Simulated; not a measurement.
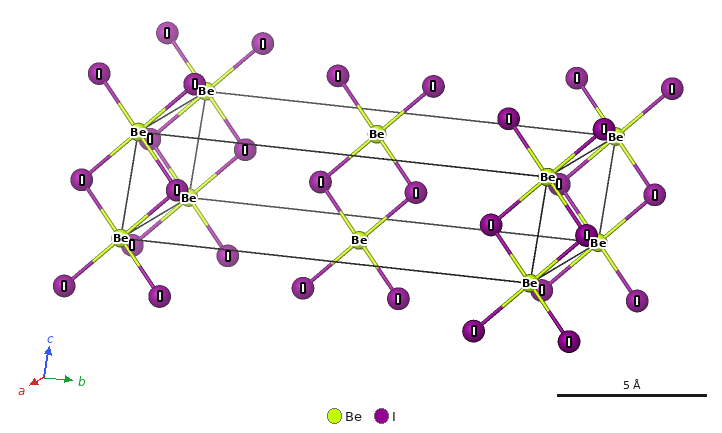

This ball-and-stick model is shown slightly off an axis. Atoms at the boundary of the conventional unit cell (the box) are drawn once for each face, edge or corner they touch. Neighbours across the faces are drawn wherever a bond reaches them. Cell: a = 5.80 Å, b = 14.99 Å, c = 3.65 Å, α = 90.00°, β = 114.12°, γ = 90.00°.

The cell started as a structure type filled with these elements by a generator (whether the compound takes this form wasn't checked). Earlier steps of the study, as a rule a relaxation of our own, may have changed the cell and positions, so they can lie some per cent off the listed ones. The program was used for an electronic-structure calculation on it.

Describe the arrangement of the atoms.

Answer. The stoichiometry is BeI2. The atoms follow space group C2/m (No. 12); the Bravais lattice is base-centred monoclinic. It has 6 atoms to the cell (2 Be, 4 I). Each Be atom has four I in a square planar arrangement at about 2.5 Å around it. Each I atom has two Be in a bent arrangement at about 2.5 Å around it. The bonds build BeI2 chains along [001].

Run with an electronic-structure code, DFT PBE, scalar-relativistic, plane waves, PAW and these settings: an energy cutoff of 420 eV, k-points about 0.24 Å⁻¹ apart, Gaussian smearing of 0.02 eV, no spin polarisation.

Classify it as metallic or gapped, with the value.

Answer. A semiconductor at this level, with a gap of 2.44 eV, indirect.

How are the electrons shared out in a Bader analysis?

Answer. Be +1.55 e; I -0.77 e.

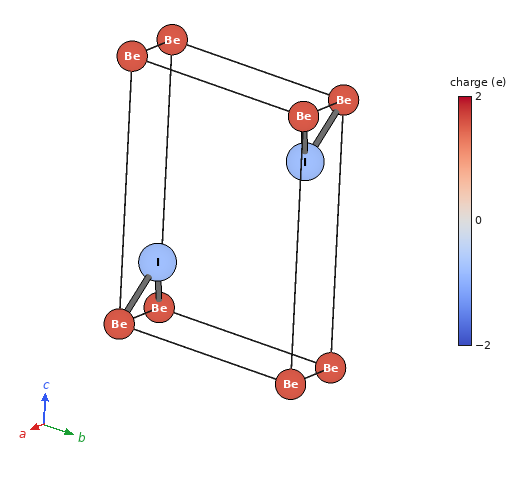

The atoms coloured by those charges. The run's cell of 3 atoms is drawn in a reduced setting, so axes and origin can differ from the first picture.

Are forces and stress small enough to call this relaxed?

Answer. Yes. All forces vanish to within 0.01 eV/Å. The pressure is 0.0 GPa, close to zero.

Timing: the PBE single point behind this (3 atoms in its input) took 81 s on one thread of Intel Xeon at 2.7 GHz, with a peak memory of 0.83 GiB. Launch command: `dft run input.yaml --threads 1 --pin off --max-ram 2560MiB --backend cpu --events-out ev --progress --plain --runs-dir out`. The host was shared, and the program was a development build.
